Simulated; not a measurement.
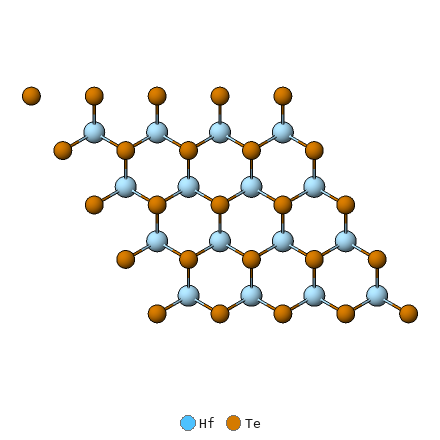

The system is CO on a two-dimensional sheet of HfTe₂ of the 1H type (12 atoms of substrate and one adsorbate in a 2 × 2 cell); the picture shows it without the atoms that are moved over the map. CO (O end down) is moved over the surface cell at a fixed height above a rigid substrate; the origin of the map has the adsorbate above Te5; the height is held at 3.50 Å. Places are given modulo a cell vector. The map is drawn in real space over the plane of the surface. The scan uses a 6 × 6 grid; 10 points were computed and 26 follow by symmetry. Places are given in fractions of the 1 × 1 surface cell. Energies: meV, counted from the lowest grid point. At a fixed height the lowest place need not be the adsorption site. These are results of an electronic-structure code, DFT PBE+D3(BJ), scalar-relativistic, plane waves, PAW, not measurements. Settings: cutoff 420 eV, k-mesh 6×6×1, gaussian smearing 0.05 eV, no spin polarisation.

Range: position of O13 along the first surface vector from 0.000 to 0.833; position of O13 along the second surface vector from 0.000 to 0.833.

What landscape does the calculation give?

The lowest grid point is at a threefold hollow over a second-layer Hf atom, (4/6, 2/6) of the cell vectors. A higher local minimum lies near a threefold hollow, (2/6, 4/6) of the cell vectors (0.2 meV above the lowest at that grid point). The highest grid point, the top site over a surface Te atom, (0/6, 0/6) of the cell vectors, lies 36.0 meV above the lowest. On the interpolated surface the easiest way out of the lowest well to a well of about the same depth near a threefold hollow, (2/6, 4/6) of the cell vectors passes a barrier of about 3.2 meV.

| second ↓, first → | 0/6 | 1/6 | 2/6 | 3/6 | 4/6 | 5/6 |
| --- | --- | --- | --- | --- | --- | --- |
| 5/6 | 27.1 | 14.7 | 3.5 | 3.5 | 14.7 | 27.1 |
| 4/6 | 10.7 | 3.5 | 0.2 | 3.5 | 10.7 | 14.7 |
| 3/6 | 3.2 | 3.5 | 3.5 | 3.2 | 3.4 | 3.4 |
| 2/6 | 10.7 | 14.7 | 10.7 | 3.4 | 0.0 | 3.4 |
| 1/6 | 27.1 | 27.1 | 14.7 | 3.4 | 3.4 | 14.7 |
| 0/6 | 36.0 | 27.1 | 10.7 | 3.2 | 10.7 | 27.1 |

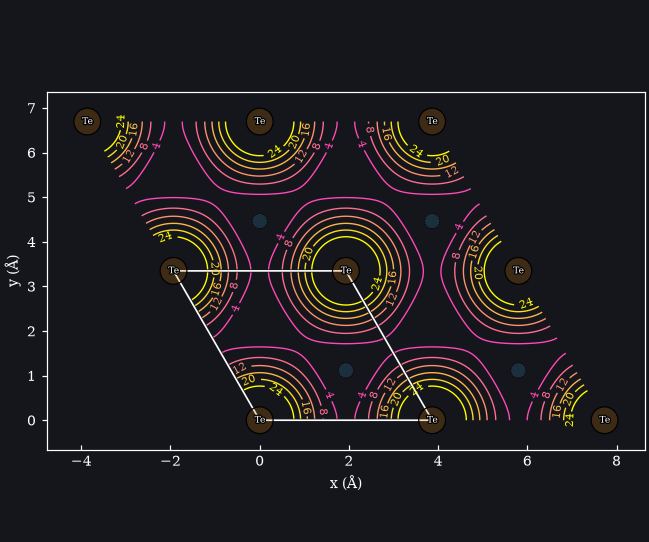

In the figure: contour lines labelled in meV (none above 24), labelled circles for the atoms of the top layer and small ones for the second layer, the outline of one cell of the 2 × 2 shown. Between grid points the surface is interpolated.

Each point was launched as `dft run input.yaml --threads 2 --pin off --max-ram 6144MiB --backend cpu --events-out ev --progress --plain --runs-dir out`. Time for the 10 points that were run: 37 min on 2 threads of Arm Neoverse V1, on a shared host.

PAW datasets: the set soft_1.
